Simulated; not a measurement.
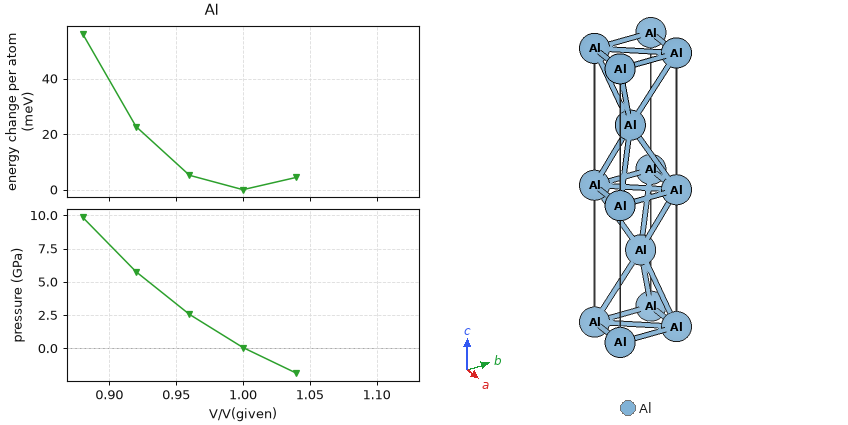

The picture above shows the energy change per atom and pressure against V/V(given) for Al, space group P6_3/mmc (No. 194). The conventional cell is drawn beside the plot.

Cell as given: a = 2.883 Å, b = 2.883 Å, c = 9.733 Å, α = 90.00°, β = 90.00°, γ = 120.00°; 4 atoms.

Method: plane-wave DFT, scalar-relativistic PAW made under PBE with cores redone for the functional, no dispersion; the given relaxed cell is scaled uniformly, energy at zero smearing counts from the unscaled cell, pressure at the given Fermi-Dirac smearing is positive in compression. Level: BLYP, no spin polarisation.

- wave cutoff: 420 eV
- smearing width: 0.1 eV
- k mesh: 14×14×4

V(given) is 17.51 Å³/atom.

The points at V/V(given) 1.08 and 1.12 are left out of the plot. What values does the calculation give there?

```tsv
V/V(given)	energy change per atom (meV)	pressure (GPa)
1.08	16.21	-3.33
1.12	33.52	-4.44
```

Time and hardware: 7 timed runs behind this (BLYP equation of state; inputs of 4 atoms) took 3.1 to 5.6 s of wall time each (median 3.9 s), on 2 threads of Arm Neoverse N1. The hosts were shared with other jobs. The program was a development build.
